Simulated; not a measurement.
# MoS2: single-point calculation

MoS2 (P-3m1, 3 atoms in the cell), computed with DFT, PBEsol, plane waves, PAW, no spin polarisation.

The structure was built on a prototype by a generator. The geometry comes from this level: r2scan-rvv10.

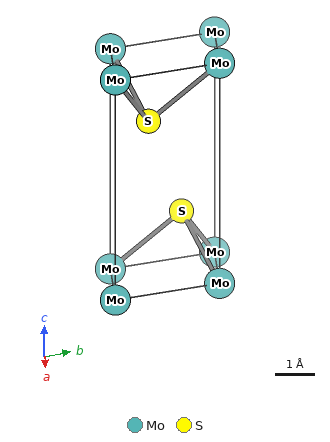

The structure as given in the input (ball-and-stick view of the cell of the calculation, seen at an oblique angle).

**Input**
```yaml
crystal:
  lattice:
    - [3.2202374514, 0.0, 0.0]
    - [-1.6101187257, 2.7888074392, 0.0]
    - [0.0, 0.0, 5.9450268322]
  atoms:
    - { symbol: Mo, position: [0.0, 0.0, 0.0] }
    - { symbol: S, position: [0.3333333333, 0.6666666667, 0.2600310812] }
    - { symbol: S, position: [0.6666666667, 0.3333333333, 0.7399689188] }
kpoints:
  mp_grid: { grid: [6, 6, 4] }
hamiltonian:
  xc: pbesol
scf:
  occupations: { method: fermi_dirac, width: 0.02 }
  n_extra_bands: 4
output:
  forces: true
  stress: true
  eigenvalues: true
  write_density: true
  write_potential: true
  elf: true
  volumetric_format: npy
```

Run on 4 threads of an x86-64 CPU, shared host.

Launch command:
```bash
dft run input.yaml --threads 4 --pin off --max-ram 3686MiB --backend cpu --events-out ev --progress --plain --runs-dir out
```

**Log**
```
scf.n_extra_bands = 4 over 13 filled bands (N_el = 26.0): the run solves 17 bands
Engine: dft, x86_64-unknown-linux-gnu
Pseudopotentials: kind: paw
Pseudopotential: Mo, paw, valence charge 14, recommended cutoff 420 eV (normal), Mo.paw
Pseudopotential: S, paw, valence charge 6, recommended cutoff 420 eV (normal), S.paw
Functional definition: PBEsol
  exchange = pbesol_x
  correlation = pbesol_c
Crystal: 3 atoms, lattice volume = 53.390 Å³
Basis set: ecut = 420 eV, 1063 PW (Γ), exchange–correlation on 48×48×80 points (8 copies of the dense FFT grid, shifted against one another)
Bands: 17, of which v1, the nominal top of the filled ones, is band 13 counted from 1 (12 counted from 0)
Symmetry: 12 space group operations
Space group: P-3m1 (ITA 164), of the structure as read, at distance tolerance 3.8e-5 Å
k-points: 24 of 144
Non-local potential: Mo, projectors of the file, l = 0: 3, l = 1: 2, l = 2: 2, l = 3: 1
Non-local potential: S, projectors of the file, l = 0: 2, l = 1: 2, l = 2: 2
PAW form: soft (Blöchl's): semilocal exchange-correlation on the pseudo side does not see the compensation charge
PAW frozen core: Mo, regenerated for the run's functional, and the local potential with it (the file was generated under x = pbe(κ = 0.804, μ = 0.2195149727645171), c = pbe(β = 0.06672455060314922))
PAW frozen core: S, regenerated for the run's functional, and the local potential with it (the file was generated under x = pbe(κ = 0.804, μ = 0.2195149727645171), c = pbe(β = 0.06672455060314922))
PAW one-centre angular grid: Mo, 590 points (default); XC on 64 Gauss nodes
PAW one-centre angular grid: S, 110 points (default); XC on 64 Gauss nodes
Initial density: superposition of atomic densities (neutral atoms: chi_scale 0, normalization atom), corrected by the library's trained network
Initial wavefunctions: pseudopotential atomic-orbital guess
Functional: x = pbesol(κ = 0.804, μ = 0.12345679012345678), c = pbesol(β = 0.046)
SCF iter   1: F=—  HF=-6669.336597 eV  |F-HF|=—  |Δ(HF+E_count)|=         —  Δρ=6.42e-3  dr2=1.63e-2  ethr=1.77e-3  ⟨swp⟩=6.0  Hψ=2244  notcnv=0
preconditioner: auto → none  [insulator: Δε(μ)=0.227 eV  Ē_g=7.886 eV  σ=0.020 eV  W_gap=0.84  n_scr=10 (ndim 8)  ℏωp=21.6 eV  f_vac=0.008  D(μ)=0.59/eV (n_scr^D=2)  ε∞_Penn≈8.5]
SCF iter   2: F=—  HF=-6669.332717 eV  |F-HF|=—  |Δ(HF+E_count)|=   3.88e-3  Δρ=2.14e-3  dr2=1.73e-3  ethr=6.26e-5  ⟨swp⟩=2.6  Hψ=935  notcnv=0  defer=1
SCF iter   3: F=—  HF=-6669.332763 eV  |F-HF|=—  |Δ(HF+E_count)|=   4.60e-5  Δρ=8.14e-4  dr2=1.90e-4  ethr=6.65e-6  ⟨swp⟩=2.0  Hψ=576  notcnv=0  defer=1
SCF iter   4: F=—  HF=-6669.332808 eV  |F-HF|=—  |Δ(HF+E_count)|=   4.42e-5  Δρ=2.54e-4  dr2=3.72e-5  ethr=7.32e-7  ⟨swp⟩=2.0  Hψ=602  notcnv=0  defer=1
SCF iter   5: F=—  HF=-6669.332770 eV  |F-HF|=—  |Δ(HF+E_count)|=   3.79e-5  Δρ=4.05e-5  dr2=1.07e-6  ethr=1.43e-7  ⟨swp⟩=2.2  Hψ=513  notcnv=0  defer=1
SCF iter   6: F=-6669.332770 eV  HF=-6669.332770 eV  |F-HF|=1.07e-8  |Δ(HF+E_count)|=   1.71e-7  Δρ=5.60e-6  dr2=1.78e-8  ethr=3.85e-10  ⟨swp⟩=10.0  Hψ=2969  notcnv=0
SCF 1 converged in 6 iterations: F = -6669.332770 eV  dr2 = 1.78e-8
  greatest PAW one-centre occupation: 0.999 electrons in one spin orbital (limit 2), on the Mo atom at site 0 (counted from 0), in its partial waves of l = 0
```

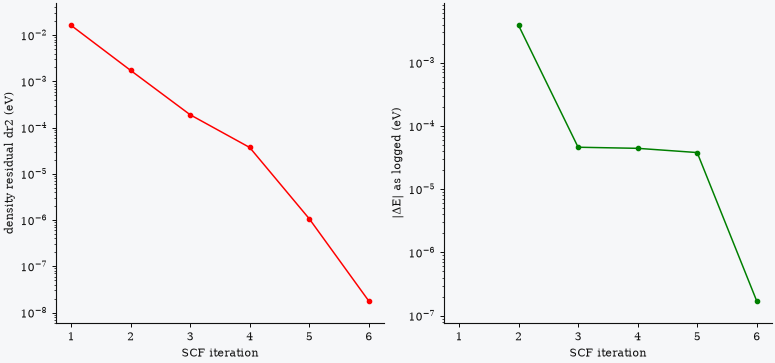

Convergence of the self-consistent field: density residual dr2 and size of the energy change against the SCF iteration. The residual falls at every step.

```
SCF converged after 6 iterations
Free energy (F): -6669.332770 eV
Harris-Foulkes:  -6669.332770 eV  (|F-HF|=1.07e-8)
Internal energy: -6669.331989 eV  (E = F + TS)
E sigma→0 (E₀):  -6669.332380 eV
Entropy (-TS):   -0.000781 eV (-0.260 meV/atom)
Fermi energy:    11.032525 eV
--- Per-component energies (eV) ---
  E_band       = -155.629264
  E_kinetic    = 654.144601
  E_local      = -1843.488250  (includes V_loc(G=0)·N_el)
  E_nonlocal   = 201.580259
  E_hartree    = 694.976690
  E_xc         = -374.626051
  E_vxc        = -403.205018  (∫ρ·V_xc dr)
  E_paw        = -4311.814933  (= ΣΔE_a)
  E_vpaw       = -154.610301  (= ΣTr[D̂ρ^β])
  E_aug_tail   = 0.000039  (compensation charges beyond the density's cutoff)
  E_ewald      = -1690.437543
  E_core_change = 0.333198  (= ΣΔE_core)
  E_smearing   = -0.000781  (= −TS)
  E_closure    = 0.000000  (closes the sum)
  Σ components = -6669.332770   (vs F -6669.332770, Δ=0.00e0)
--- Forces (eV/Å), atoms counted from 1 ---
  atom   1  Mo     0.00000000    -0.00000000     0.00000000
  atom   2  S     -0.00000000     0.00000000    -0.07145786
  atom   3  S     -0.00000000    -0.00000000     0.07145786
  max |Σ_I F_I| component: 9.25e-18 eV/Å
--- Stress (GPa, compression-positive) ---
       -3.719207       0.000000      -0.000000
        0.000000      -3.719207      -0.000000
       -0.000000       0.000000      -0.622770
  P = ⅓ Tr σ = -2.6871 GPa (-26.871 kbar)
--- Band table (eV; the first three rows and the last of 24) ---
  k-point 0: bands = ["-50.6506", "-24.7109", "-24.6741", "-24.6741", "-3.9225", "-2.2062", "4.0605", "7.0006", "7.0006", "9.7070", "9.8702", "10.0845", "10.0845", "10.8074", "10.8074", "14.1505", "14.1505"]
  k-point 1: bands = ["-50.6506", "-24.7110", "-24.6741", "-24.6741", "-3.7715", "-2.4708", "4.5727", "7.0119", "7.0119", "8.2281", "10.0767", "10.0767", "10.7260", "10.7260", "10.8638", "14.3213", "14.3213"]
  k-point 2: bands = ["-50.6506", "-24.7111", "-24.6741", "-24.6741", "-3.5363", "-2.8111", "5.3443", "7.0234", "7.0234", "7.1245", "10.0693", "10.0693", "10.6491", "10.6491", "11.2116", "14.4943", "14.4943"]
  k-point 23: bands = ["-50.6138", "-24.9075", "-24.9075", "-24.6347", "-1.6931", "-1.6931", "5.4032", "5.4032", "5.8999", "7.0600", "7.2417", "7.2417", "11.2710", "11.2710", "11.6878", "14.8758", "14.8758"]
```

**File rho_z.tsv**
```
# z_ang	rho[e/angstrom^3]
# format = dft-planar-average/11
# lattice	3.220237451	0.000000000	0.000000000
# lattice	-1.610118726	2.788807439	0.000000000
# lattice	0.000000000	0.000000000	5.945026832
# sites	3
# site	42	0.000000000	0.000000000	0.000000000
# site	16	0.000000000	1.859204959	1.545891755
# site	16	1.610118726	0.929602480	4.399135077
0.000000	1.259966e0
0.148626	1.217321e0
0.297251	1.087564e0
0.445877	8.905193e-1
0.594503	6.899567e-1
0.743128	5.529510e-1
0.891754	4.985268e-1
1.040380	4.918750e-1
1.189005	4.875054e-1
1.337631	4.682498e-1
1.486257	4.416006e-1
1.634882	4.204672e-1
1.783508	4.035250e-1
1.932134	3.750666e-1
2.080759	3.233971e-1
2.229385	2.542312e-1
2.378011	1.846853e-1
2.526636	1.288226e-1
2.675262	9.124446e-2
2.823888	7.031871e-2
2.972513	6.366744e-2
3.121139	7.031871e-2
3.269765	9.124446e-2
3.418390	1.288226e-1
3.567016	1.846853e-1
3.715642	2.542312e-1
3.864267	3.233971e-1
4.012893	3.750666e-1
4.161519	4.035250e-1
4.310144	4.204672e-1
4.458770	4.416006e-1
4.607396	4.682498e-1
4.756021	4.875054e-1
4.904647	4.918750e-1
5.053273	4.985268e-1
5.201898	5.529510e-1
5.350524	6.899567e-1
5.499150	8.905193e-1
5.647775	1.087564e0
5.796401	1.217321e0
```

**File v_z.tsv**
```
# z_ang	v_es[eV]	v_tot[eV]
# format = dft-planar-average/11
# xc	pbesol
# density_cutoff_ev	1680
# datasets	Mo=:simpson_from_first_knot:soft:shift=-753884	S=:simpson_from_first_knot:soft:shift=-322627
# lattice	3.220237451	0.000000000	0.000000000
# lattice	-1.610118726	2.788807439	0.000000000
# lattice	0.000000000	0.000000000	5.945026832
# sites	3
# site	42	0.000000000	0.000000000	0.000000000
# site	16	0.000000000	1.859204959	1.545891755
# site	16	1.610118726	0.929602480	4.399135077
0.000000	-7.870384e0	-2.186885e1
0.148626	-7.148789e0	-2.106516e1
0.297251	-5.125918e0	-1.879667e1
0.445877	-2.229058e0	-1.552167e1
0.594503	8.949813e-1	-1.197892e1
0.743128	3.298492e0	-9.229379e0
0.891754	4.181786e0	-8.146840e0
1.040380	3.786290e0	-8.510731e0
1.189005	3.120593e0	-9.323668e0
1.337631	2.821244e0	-9.807389e0
1.486257	2.878520e0	-9.749829e0
1.634882	3.230830e0	-9.096390e0
1.783508	3.981775e0	-7.745117e0
1.932134	5.392977e0	-5.552558e0
2.080759	7.637860e0	-2.495336e0
2.229385	1.029533e1	9.890972e-1
2.378011	1.251544e1	4.067620e0
2.526636	1.389808e1	6.249401e0
2.675262	1.468319e1	7.699826e0
2.823888	1.510084e1	8.554453e0
2.972513	1.522858e1	8.828241e0
3.121139	1.510084e1	8.554453e0
3.269765	1.468319e1	7.699826e0
3.418390	1.389808e1	6.249401e0
3.567016	1.251544e1	4.067620e0
3.715642	1.029533e1	9.890972e-1
3.864267	7.637860e0	-2.495336e0
4.012893	5.392977e0	-5.552558e0
4.161519	3.981775e0	-7.745117e0
4.310144	3.230830e0	-9.096390e0
4.458770	2.878520e0	-9.749829e0
4.607396	2.821244e0	-9.807389e0
4.756021	3.120593e0	-9.323668e0
4.904647	3.786290e0	-8.510731e0
5.053273	4.181786e0	-8.146840e0
5.201898	3.298492e0	-9.229379e0
5.350524	8.949813e-1	-1.197892e1
5.499150	-2.229058e0	-1.552167e1
5.647775	-5.125918e0	-1.879667e1
5.796401	-7.148789e0	-2.106516e1
```

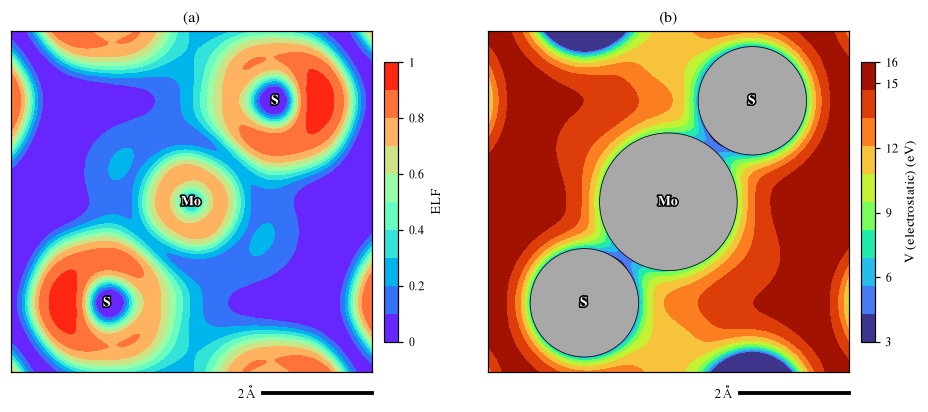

(a) ELF; (b) electrostatic potential (local pseudopotential plus Hartree) felt by an electron on the (110) plane of the conventional cell. Grey discs, where drawn, cover atomic cores. The plane passes through Mo and S nuclei. Mo–S (2.42 Å): the ELF is about 0.40 at the midpoint. The strong features right at Mo lie inside the PAW spheres (semicore, d or f shells) and say nothing about bonding. Outside the cores the potential energy rises away from the atoms and is highest about 2.3 Å from the nearest atoms; outside the discs it spans about 12 eV, and its zero is arbitrary. The plotted fields are those of the smooth pseudo-waves, so they aren't physical inside the PAW spheres.

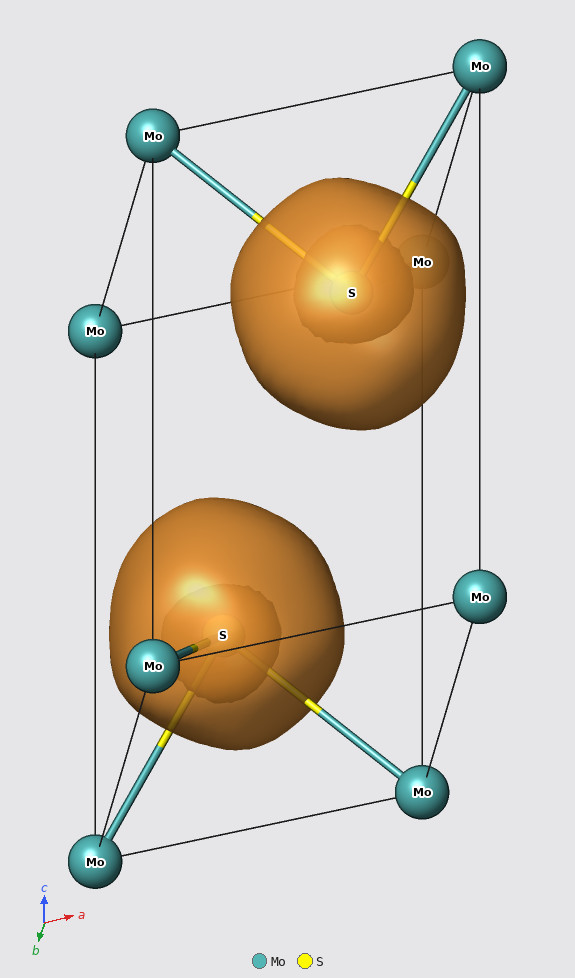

Isosurface of the ELF at 0.7 (orange), seen at an oblique angle. Only the valence region is drawn (cores and ρ < 0.01 e/Å³ removed). Sticks mark near contacts. The outline is the cell set on symmetry axes. Along the contacts the grid gives the following. Mo–S (2.42 Å): the ELF is about 0.40 at the midpoint.

**Summary**

```csv
quantity,value
outcome,converged
space group (tolerance 0.01 Å),P-3m1 (164)
electrons treated,26
free energy,−6669.3328 eV
Fermi energy,11.033 eV
band gap,none (metallic)
pressure,−2.69 GPa
largest force (length of the vector),0.071 eV/Å
wall time,1.5 s (CPU time 3.9 s)
peak memory,0.36 GiB
```
